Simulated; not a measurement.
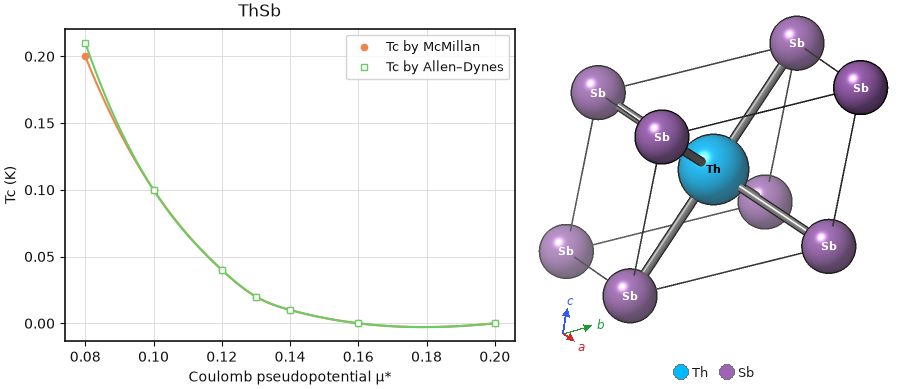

Caption: Tc by McMillan and Tc by Allen–Dynes against Coulomb pseudopotential μ* for ThSb, space group Fm-3m (No. 225) (cell built by us, not taken from a database). The cell is drawn beside the plot.

The Tc by McMillan falls from 0.20 K at Coulomb pseudopotential μ* 0.08 to 0.00 K at 0.20. The Tc by Allen–Dynes falls from 0.21 K at Coulomb pseudopotential μ* 0.08 to 0.00 K at 0.20. The electron-phonon coupling λ is 0.322. The logarithmic mean phonon energy is 9.26 meV. The density of states at the Fermi level, per spin, is 0.874 1/eV/cell.

Method: plane-wave density functional theory, PAW datasets, Methfessel-Paxton smearing 0.2 eV: electron-phonon coupling from a displaced supercell and closed forms of the transition temperature against the Coulomb pseudopotential; spin fluctuations left out. Level: PBE, no spin polarisation.

- PAW set: soft_2
- wave cutoff: 420 eV
- k mesh: 10×10×10
- supercell: (2, 2, 2)
- fine mesh: 20×20×20

Cell as given: a = 4.504 Å, b = 4.504 Å, c = 4.504 Å, α = 60.00°, β = 60.00°, γ = 60.00°; 2 atoms.

Note: no spin-orbit coupling, which matters for these elements; not converged in the fine mesh; small supercell, couplings not converged in it.

The PBE phonon run behind this took 58 s of wall time on 8 threads of AMD EPYC 7R43 (Zen 3), with a peak memory of 3.5 GiB. The command was `dft run input.yaml --threads 8 --pin off --max-ram 15360MiB --backend cpu --events-out ev --progress --plain --runs-dir out`. The host was shared, and the program was a development build.
